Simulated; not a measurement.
Run report: Al₂O₃, band-structure calculation (part 2 of 2)

Al₂O₃ (10 atoms in the cell); DFT, r2SCAN+rVV10, plane waves, PAW, no spin polarisation; cutoff 500 eV, 6×6×6 k-mesh, Fermi–Dirac smearing of 0.03 eV. The structure was built on a prototype by a generator. The geometry comes from this level: r2scan-rvv10.

Geometry of the input (Å; fractional positions):
```
4.9912  -2.6537  0.0395
4.9912  2.6537  0.0395
-3.2076  0.0000  4.6224
Al 1.0885  0.0885  0.5718
Al 0.7432  0.7432  0.4765
Al 0.0885  1.0885  0.0718
Al 0.7432  0.7432  0.9765
O  -0.0950  0.3530  0.8623
O  0.8689  0.8689  0.8522
O  0.3530  0.9050  0.8623
O  0.3530  -0.0950  0.3623
O  0.8689  0.8689  0.3522
O  0.9050  0.3530  0.3623
```

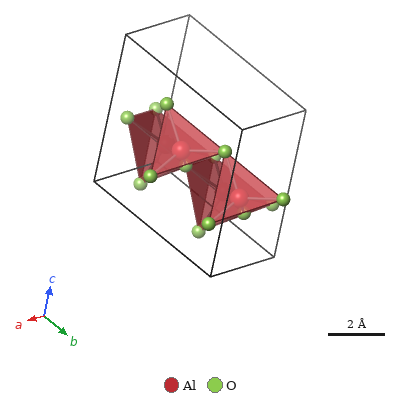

Figure 1. The input geometry (polyhedral view of the reduced cell, seen slightly off an axis; polyhedra are completed across the faces of the cell).

What the program printed, continued:
```
--- Per-component energies (eV) ---
  E_band       = -174.181221
  E_kinetic    = 1182.732540
  E_local      = -2964.399491  (includes V_loc(G=0)·N_el)
  E_nonlocal   = 321.397231
  E_hartree    = 1126.052726
  E_xc         = -593.040079
  E_vxc        = -772.429886  (∫ρ·V_xc dr)
  E_paw        = -2857.700407  (= ΣΔE_a)
  E_vpaw       = -241.801247  (= ΣTr[D̂ρ^β])
  E_aug_tail   = 0.004699  (compensation charges beyond the density's cutoff)
  E_vtau       = 48.209469  (kinetic-family band-sum trace: ∫τ·v_τ [+ j·A + Jᵃ·Aᵃ] dr)
  E_ewald      = -1800.978924
  E_core_change = -0.432078  (= ΣΔE_core)
  E_smearing   = -0.000000  (= −TS)
  E_closure    = 0.000000  (closes the sum)
  Σ components = -5586.363782   (vs F -5586.363782, Δ=0.00e0)
--- Forces (eV/Å), atoms counted from 1 ---
  atom   1  Al    -0.00978321     0.00000000    -0.00678889
  atom   2  Al    -0.00491847     0.00000000    -0.00341309
  atom   3  Al    -0.00978321     0.00000000    -0.00678889
  atom   4  Al    -0.00491847    -0.00000000    -0.00341309
  atom   5  O      0.00581186     0.00101294     0.00403304
  atom   6  O      0.00306810    -0.00000000     0.00212906
  atom   7  O      0.00581186    -0.00101294     0.00403304
  atom   8  O      0.00581186    -0.00101294     0.00403304
  atom   9  O      0.00306810    -0.00000000     0.00212906
  atom  10  O      0.00581186     0.00101294     0.00403304
  max |Σ_I F_I| component: 1.97e-5 eV/Å
--- Stress (GPa, compression-positive) ---
        0.017557       0.000000      -0.009707
        0.000000       0.045651       0.000000
       -0.009707       0.000000       0.024809
  P = ⅓ Tr σ = 0.0293 GPa (0.293 kbar)
--- Band table (eV; the first three rows and the last of 46) ---
  k-point 0: bands = ["-16.4780", "-15.2772", "-15.0119", "-14.9964", "-14.4782", "-14.0116", "-3.8812", "-3.3198", "-3.0768", "-1.0473", "-0.9452", "-0.7928", "-0.7825", "0.2509", "0.4655", "1.1364", "1.5343", "1.7412", "1.7881", "1.9587", "2.0524", "2.1080", "3.1278", "3.1615", "7.7195", "10.2233", "11.5067", "11.7428", "12.4695", "13.8303"]
  k-point 1: bands = ["-16.4018", "-15.3338", "-15.0411", "-15.0229", "-14.4500", "-14.0464", "-3.7498", "-3.1888", "-2.8664", "-0.9983", "-0.8831", "-0.7949", "-0.6761", "0.1832", "0.2503", "1.0831", "1.3101", "1.5740", "1.6523", "1.8648", "1.8916", "2.0422", "3.0915", "3.1241", "8.1108", "10.3956", "11.5956", "11.8468", "12.7942", "13.9690"]
  k-point 2: bands = ["-16.1869", "-15.5518", "-15.0822", "-15.0494", "-14.3711", "-14.1385", "-3.4097", "-2.9877", "-2.2280", "-1.0820", "-0.9091", "-0.4429", "-0.3622", "-0.2698", "0.0545", "0.5106", "0.8484", "1.2694", "1.4668", "1.4968", "1.8326", "1.9853", "3.0327", "3.0557", "9.0370", "10.6742", "11.5583", "11.9616", "13.5360", "14.0414"]
  k-point 45: bands = ["-15.8946", "-15.7127", "-15.2936", "-15.0281", "-14.5030", "-13.9988", "-2.6937", "-2.1766", "-2.0660", "-1.8970", "-1.5554", "-1.1875", "-0.6463", "0.3288", "0.4981", "0.6855", "0.9494", "0.9855", "1.3086", "1.3861", "1.5164", "2.0954", "2.7373", "3.0345", "10.1595", "10.8412", "11.2567", "12.4473", "13.4478", "13.7320"]
```

File bands.tsv:
```
# k_distance	band_0	band_1	band_2	band_3	band_4	band_5	band_6	band_7	band_8	band_9	band_10	band_11	band_12	band_13	band_14	band_15	band_16	band_17	band_18	band_19	band_20	band_21	band_22	band_23	band_24	band_25	band_26	band_27	band_28	band_29
# fermi_ev = 5.464809
# lock_threshold_ev = 1e-6
# [0, 0, 0] at k_distance = 0.000000
# [-0.5, -0.5, 0] at k_distance = 0.761945
# [-0.6464425377, -0.3535574623, 0] at k_distance = 1.108681
# [-0.3535574623, 0.3535574623, 0] at k_distance = 2.014796
# [-0.8535572501, -0.1464423256, 1] at k_distance = 3.131555
# [-1.1464423256, -0.8535572501, 1] at k_distance = 4.037671
# [-0.5, 0, 0] at k_distance = 5.242831
# [-0.9999997879, -0.4999997879, 1] at k_distance = 6.359590
# levels_relative_to = fermi_ev
# free_energy_ev = -5586.363782
# largest_residual_norms_ev = 4.309e-4 3.916e-4 4.432e-4 4.005e-4 3.639e-4 4.334e-4 7.737e-4 9.430e-4 8.154e-4 3.494e-4 8.608e-4 8.968e-4 5.266e-4 2.551e-4 2.512e-4 2.569e-4 3.521e-4 2.621e-4 1.068e-3 3.898e-4 1.082e-3 1.729e-4 3.882e-4 5.867e-4 3.085e-4 1.435e-3 1.818e-3 1.960e-3 2.658e-3 2.791e-3
0.000000	-21.942770	-20.742015	-20.476738	-20.461258	-19.943008	-19.476431	-9.346057	-8.784655	-8.541615	-6.512090	-6.410048	-6.257561	-6.247358	-5.213914	-4.999278	-4.328408	-3.930470	-3.723641	-3.676700	-3.506086	-3.412450	-3.356785	-2.336982	-2.303271	2.254720	4.758512	6.041919	6.277961	7.004726	8.365527
0.761945	-21.359365	-21.177540	-20.758452	-20.492909	-19.967795	-19.463635	-8.158519	-7.641369	-7.530794	-7.361813	-7.020166	-6.652339	-6.111111	-5.136004	-4.966718	-4.779309	-4.515428	-4.479281	-4.156241	-4.078732	-3.948379	-3.369416	-2.727504	-2.430345	4.694664	5.376440	5.791857	6.982463	7.983007	8.267183
1.108681	-21.440657	-21.053865	-20.754667	-20.384984	-20.023287	-19.601117	-7.729949	-7.693112	-7.558348	-7.362830	-7.069584	-6.984481	-5.683246	-5.516870	-4.815426	-4.709542	-4.604483	-4.078598	-4.039090	-3.909231	-3.876789	-3.401648	-3.375135	-2.897445	5.025070	5.588797	6.309486	6.818353	6.863819	7.754689
2.014796	-21.440657	-21.053865	-20.754667	-20.384984	-20.023287	-19.601117	-7.729949	-7.693112	-7.558348	-7.362830	-7.069584	-6.984481	-5.683246	-5.516870	-4.815426	-4.709542	-4.604483	-4.078598	-4.039090	-3.909231	-3.876789	-3.401648	-3.375135	-2.897445	5.025070	5.588797	6.309486	6.818353	6.863819	7.754689
3.131555	-21.815274	-20.744724	-20.590120	-20.361174	-20.027390	-19.613733	-8.865937	-8.478838	-8.316466	-6.720598	-6.402185	-6.215335	-5.954536	-5.260096	-4.949855	-4.715972	-4.201854	-3.932813	-3.699284	-3.695557	-3.688161	-3.405822	-2.763497	-2.752755	3.093519	5.416246	6.444707	6.533167	7.075159	7.802294
4.037671	-21.815274	-20.744724	-20.590120	-20.361174	-20.027390	-19.613733	-8.865937	-8.478838	-8.316466	-6.720598	-6.402185	-6.215335	-5.954536	-5.260096	-4.949855	-4.715972	-4.201854	-3.932813	-3.699284	-3.695557	-3.688161	-3.405822	-2.763497	-2.752755	3.093519	5.416246	6.444707	6.533167	7.075159	7.802294
5.242831	-21.619049	-20.823358	-20.749394	-20.291953	-20.056212	-19.707726	-8.237060	-8.062094	-7.982283	-6.822283	-6.637440	-6.368391	-5.598134	-5.520961	-5.090307	-4.878382	-4.858687	-4.014855	-3.818782	-3.776333	-3.735909	-3.425080	-3.086928	-3.083295	4.544705	5.258744	6.163663	6.881574	7.330352	7.621825
6.359590	-21.619049	-20.823358	-20.749394	-20.291953	-20.056212	-19.707726	-8.237060	-8.062094	-7.982283	-6.822283	-6.637440	-6.368391	-5.598134	-5.520961	-5.090307	-4.878382	-4.858687	-4.014855	-3.818782	-3.776333	-3.735909	-3.425080	-3.086928	-3.083295	4.544705	5.258744	6.163663	6.881574	7.330352	7.621825
```

File rho_z.tsv:
```
# z_ang	rho[e/angstrom^3]
# format = dft-planar-average/11
# lattice	4.991224720	-2.653671670	0.039465760
# lattice	4.991224720	2.653671670	0.039465760
# lattice	-3.207603545	0.000000000	4.622355479
# sites	10
# site	13	4.040339783	-2.653671670	2.689436687
# site	13	5.890300040	0.000000000	2.261130470
# site	13	5.644141556	2.653671670	0.378258948
# site	13	4.286498267	0.000000000	4.572308209
# site	8	-1.478314675	1.188923751	3.996024298
# site	8	5.940007714	0.000000000	4.007678354
# site	8	3.512910045	1.464747919	4.035490058
# site	8	0.125487098	-1.188923751	1.684846559
# site	8	7.543809487	0.000000000	1.696500615
# site	8	5.116711818	-1.464747919	1.724312318
0.000000	2.485595e-1
0.117214	1.892414e-1
0.234428	1.471862e-1
0.351642	1.193598e-1
0.468856	1.034925e-1
0.586070	9.773318e-2
0.703283	1.011581e-1
0.820497	1.134801e-1
0.937711	1.354618e-1
1.054925	1.689899e-1
1.172139	2.166170e-1
1.289353	2.827080e-1
1.406567	3.721498e-1
1.523781	4.836930e-1
1.640995	6.054313e-1
1.758209	7.180817e-1
1.875423	8.021090e-1
1.992637	8.432050e-1
2.109850	8.342462e-1
2.227064	7.757716e-1
2.344278	6.772079e-1
2.461492	5.564078e-1
2.578706	4.347920e-1
2.695920	3.297397e-1
2.813134	2.485595e-1
2.930348	1.892414e-1
3.047562	1.471862e-1
3.164776	1.193598e-1
3.281990	1.034925e-1
3.399204	9.773318e-2
3.516417	1.011581e-1
3.633631	1.134801e-1
3.750845	1.354618e-1
3.868059	1.689899e-1
3.985273	2.166170e-1
4.102487	2.827080e-1
4.219701	3.721498e-1
4.336915	4.836930e-1
4.454129	6.054313e-1
4.571343	7.180817e-1
4.688557	8.021090e-1
4.805771	8.432050e-1
4.922984	8.342462e-1
5.040198	7.757716e-1
5.157412	6.772079e-1
5.274626	5.564078e-1
5.391840	4.347920e-1
5.509054	3.297397e-1
```

File v_z.tsv:
```
# z_ang	v_es[eV]	v_tot[eV]
# format = dft-planar-average/11
# xc	r2scan
# density_cutoff_ev	2500
# datasets	Al=:simpson_from_first_knot:soft:shift=0	O=:simpson_from_first_knot:soft:shift=0
# lattice	4.991224720	-2.653671670	0.039465760
# lattice	4.991224720	2.653671670	0.039465760
# lattice	-3.207603545	0.000000000	4.622355479
# sites	10
# site	13	4.040339783	-2.653671670	2.689436687
# site	13	5.890300040	0.000000000	2.261130470
# site	13	5.644141556	2.653671670	0.378258948
# site	13	4.286498267	0.000000000	4.572308209
# site	8	-1.478314675	1.188923751	3.996024298
# site	8	5.940007714	0.000000000	4.007678354
# site	8	3.512910045	1.464747919	4.035490058
# site	8	0.125487098	-1.188923751	1.684846559
# site	8	7.543809487	0.000000000	1.696500615
# site	8	5.116711818	-1.464747919	1.724312318
0.000000	3.224529e0	-6.417049e0
0.117214	3.673040e0	-5.397782e0
0.234428	3.778077e0	-4.721938e0
0.351642	3.869225e0	-4.095515e0
0.468856	4.016688e0	-3.513442e0
0.586070	4.242517e0	-3.001156e0
0.703283	4.550050e0	-2.598256e0
0.820497	4.910284e0	-2.378913e0
0.937711	5.265952e0	-2.358814e0
1.054925	5.592800e0	-2.467263e0
1.172139	5.671447e0	-2.902732e0
1.289353	5.205097e0	-3.963478e0
1.406567	4.328090e0	-5.471586e0
1.523781	3.290372e0	-7.124556e0
1.640995	2.183040e0	-8.759638e0
1.758209	1.083102e0	-1.023674e1
1.875423	1.556640e-1	-1.140088e1
1.992637	-4.556434e-1	-1.215340e1
2.109850	-6.946110e-1	-1.245930e1
2.227064	-5.697141e-1	-1.230876e1
2.344278	-1.339057e-1	-1.170660e1
2.461492	5.303276e-1	-1.070656e1
2.578706	1.376904e0	-9.383301e0
2.695920	2.352364e0	-7.857568e0
2.813134	3.224529e0	-6.417049e0
2.930348	3.673040e0	-5.397782e0
3.047562	3.778077e0	-4.721938e0
3.164776	3.869225e0	-4.095515e0
3.281990	4.016688e0	-3.513442e0
3.399204	4.242517e0	-3.001156e0
3.516417	4.550050e0	-2.598256e0
3.633631	4.910284e0	-2.378913e0
3.750845	5.265952e0	-2.358814e0
3.868059	5.592800e0	-2.467263e0
3.985273	5.671447e0	-2.902732e0
4.102487	5.205097e0	-3.963478e0
4.219701	4.328090e0	-5.471586e0
4.336915	3.290372e0	-7.124556e0
4.454129	2.183040e0	-8.759638e0
4.571343	1.083102e0	-1.023674e1
4.688557	1.556640e-1	-1.140088e1
4.805771	-4.556434e-1	-1.215340e1
4.922984	-6.946110e-1	-1.245930e1
5.040198	-5.697141e-1	-1.230876e1
5.157412	-1.339057e-1	-1.170660e1
5.274626	5.303276e-1	-1.070656e1
5.391840	1.376904e0	-9.383301e0
5.509054	2.352364e0	-7.857568e0
```

Results in brief:

```tsv
quantity	value
outcome	converged
space group (tolerance 0.01 Å)	Amm2 (38)
electrons treated	48
free energy	−5586.3638 eV
Fermi energy	5.465 eV
gap on the k-point mesh	4.56 eV
pressure	0.03 GPa
largest force (length of the vector)	0.012 eV/Å
hardware	4 threads of Arm Neoverse V1, 112 GiB of memory available, shared host
wall time	22 s (CPU time 88 s)
peak memory	0.87 GiB
```

Warnings of the run: the structure was made exactly symmetric.
